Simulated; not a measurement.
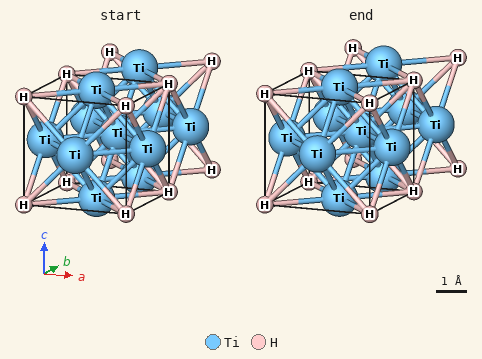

The structure of solid Ti$_{3}$H (a generated structure, set up in Pm-3m) (coarse preliminary run) before (left) and after (right) a relaxation, at one scale.

A ball-and-stick model of the cell of the calculation, repeated 1 × 2 × 1 with one cell outlined, seen slightly off an axis.

All numbers below come from DFT PBE, scalar-relativistic, plane waves, PAW.

Input file:
```yaml
crystal:
  lattice:
    - [3.76202846, 0.0, 0.0]
    - [0.0, 3.76202846, 0.0]
    - [0.0, 0.0, 3.76202846]
  atoms:
    - { symbol: Ti, position: [0.0, 0.5, 0.5] }
    - { symbol: Ti, position: [0.5, 0.5, 0.0] }
    - { symbol: Ti, position: [0.5, 0.0, 0.5] }
    - { symbol: H, position: [0.0, 0.0, 0.0] }
basis:
  ecutwfc: 420
kpoints:
  mp_grid: { grid: [4, 4, 4] }
hamiltonian:
  xc: pbe
scf:
  occupations: { method: gaussian, width: 0.1 }
  lower_state_search: "off"
output:
  forces: true
  stress: true
  eigenvalues: true
relax:
  adjacent_minimum: "off"
  f_tol: 0.04
  max_steps: 70
  cell: { stress_tol: 0.4 }
```

Command:
```bash
dft run input.yaml --threads 1 --pin off --max-ram 2560MiB --backend cpu --events-out ev --progress --plain --runs-dir out
```

Describe what moved and what it gained.

Answer. Over 1 accepted move (2 points after the start) the energy falls by 24.6 meV per atom. All forces vanish by symmetry, so only the cell relaxes. Pressure: 7.80 GPa at the start and −0.21 GPa at the end. At 1 point the geometry stayed and the basis and grid were re-selected for the new cell (energy shift of 0.3 meV per atom at most each time). No atom moves by more than 0.005 Å relative to the cell. The volume changes by +8.3 %, with a = b = c 3.762 → 3.863 Å (+2.7 %). Among the contacts that change: Ti1–Ti2 2.660 → 2.732 Å, Ti1–H4 2.660 → 2.732 Å. The space group stays Pm-3m (No. 221). Cost: 9.7 s on 1 thread of Intel(R) Xeon(R) Processor @ 2.50GHz (Skylake/Cascade Lake), on a shared host, peak memory 0.33 GiB.

Limits of the set-up: the k-point mesh may be coarse for a cell with partly filled bands.
